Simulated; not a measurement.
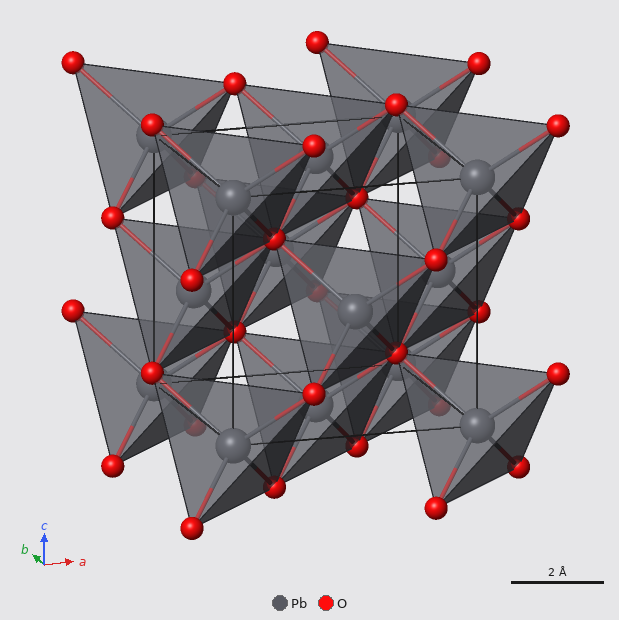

We look at a polyhedral model of the crystal slightly off an axis. The edges of the conventional unit cell are marked. Some atoms of the next cells are drawn as well.

PbO, space group F-43m (No. 216), a = 5.60 Å, b = 5.60 Å, c = 5.60 Å, α = 90.00°, β = 90.00°, γ = 90.00°.

Level of theory and settings: G0W0 on HSE06, plane waves, PAW, an energy cutoff of 420 eV, k-points about 0.49 Å⁻¹ apart, no spin polarisation.

Is it conducting or gapped at this level?

A semiconductor with a GW gap of 0.83 eV on the k-mesh; by the Kohn–Sham levels that the GW step starts from, with a gap of 1.05 eV, indirect; the smallest direct gap is 1.25 eV.

Provenance: a structure type filled with these elements by a generator (whether the compound takes this form wasn't checked). Earlier steps of the study may have refined or changed the cell and positions. It was run through an electronic-structure code as a DFT input.

Run time: the run behind this (2 atoms in its input) took 26 s of wall time on 2 threads of Intel Xeon 6975P-C (Granite Rapids). The host was shared, so the time is rough. The program was a development build.
